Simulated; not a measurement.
# B: what the fields show

Input

```
crystal:
  lattice:
    - [2.4531988344, 1.4163550074, 1.6624340028]
    - [-2.4531988344, 1.4163550074, 1.6624340028]
    - [0.0, -2.8327100148, 1.6624340028]
  atoms:
    - { symbol: B, position: [0.5, 0.1637080453, 0.8362919547] }
    - { symbol: B, position: [0.8362919547, 0.5, 0.1637080453] }
    - { symbol: B, position: [0.1637080453, 0.8362919547, 0.5] }
    - { symbol: B, position: [0.3196558379, 0.3196558379, 0.3196558379] }
    - { symbol: B, position: [0.6803441621, 0.6803441621, 0.6803441621] }
basis:
  ecutwfc: 420
kpoints:
  mp_grid: { grid: [12, 12, 12] }
hamiltonian:
  xc: pbe
scf:
  occupations: { method: gaussian, width: 0.1 }
output:
  forces: true
  stress: true
  eigenvalues: true
  write_density: true
  write_potential: true
  elf: true
  volumetric_format: npy
relax:
  adjacent_minimum: "off"
  f_tol: 0.01
  max_steps: 80
  cell: { stress_tol: 0.05 }
```

Command:

```sh
dft run input.yaml --threads 1 --pin off --max-ram 2560MiB --backend cpu --events-out ev --progress --plain --runs-dir out
```

Below, planes, directions and counts refer to the conventional cell (a = 4.91 Å, b = 4.91 Å, c = 4.98 Å, α = 90.00°, β = 90.00°, γ = 120.00°).

Space group R32; a structure generated by program, which may or may not match a known phase; computed without spin polarisation.

The calculation used DFT PBE, scalar-relativistic, plane waves, PAW.

The density is the valence pseudo-density of a PAW calculation; it isn't the true density close to the nuclei.

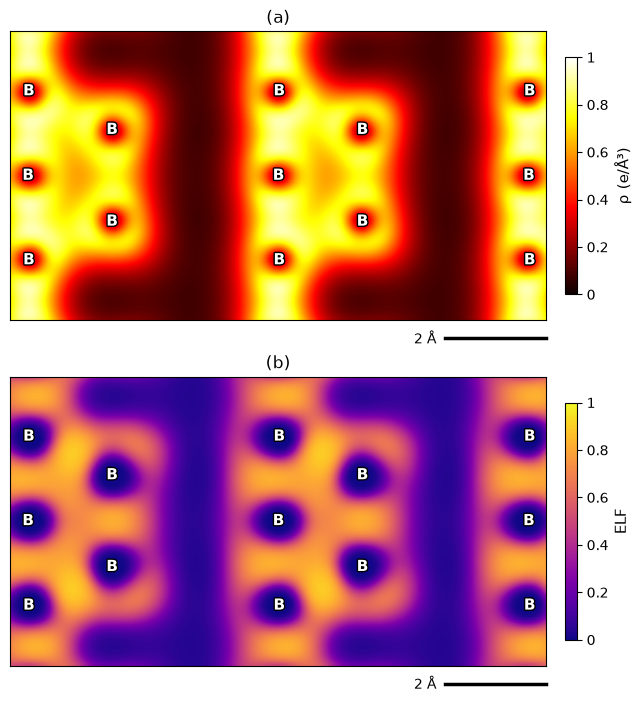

Figure 1. (a) valence electron density; (b) ELF on the (100) plane of the conventional cell.

Q: Read the bonding off the picture.

A: The plane passes through B nuclei.
B–B (1.66 Å): ρ is about 0.9 e/Å³ halfway; the ELF peaks at about 0.80 between the atoms.
B–B (1.80 Å): ρ at the midpoint is about 0.77 e/Å³; the ELF peaks at about 0.90 between the atoms.
B–B (1.88 Å): ρ is about 0.66 e/Å³ halfway; the ELF peaks at about 0.75 between the atoms.
Between the atoms the lowest density in this plane is 0.08 e/Å³.

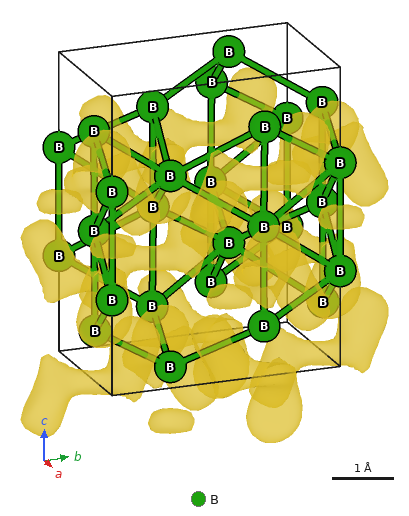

Figure 2. Isosurface of the electron localisation function at 0.75 (yellow), seen slightly off an axis. Only the valence region is drawn (cores and ρ < 0.01 e/Å³ removed). Sticks mark near contacts.

Q: What do the ELF domains correspond to?

A: The surface consists of twelve regions between bonded B–B atoms, counted in one cell of 15 atoms. Any copies at cell faces, edges or corners count once.

Q: Does the calculation make it a metal, or give it a gap?

A: It has no gap at the Fermi level at this level of theory.

The PBE cell relaxation behind this (5 atoms in its input) took 70 s of wall time on one thread of Intel Xeon at 2.7 GHz, with a peak memory of 0.43 GiB. The host was shared, so the time is rough. The program was a development build.
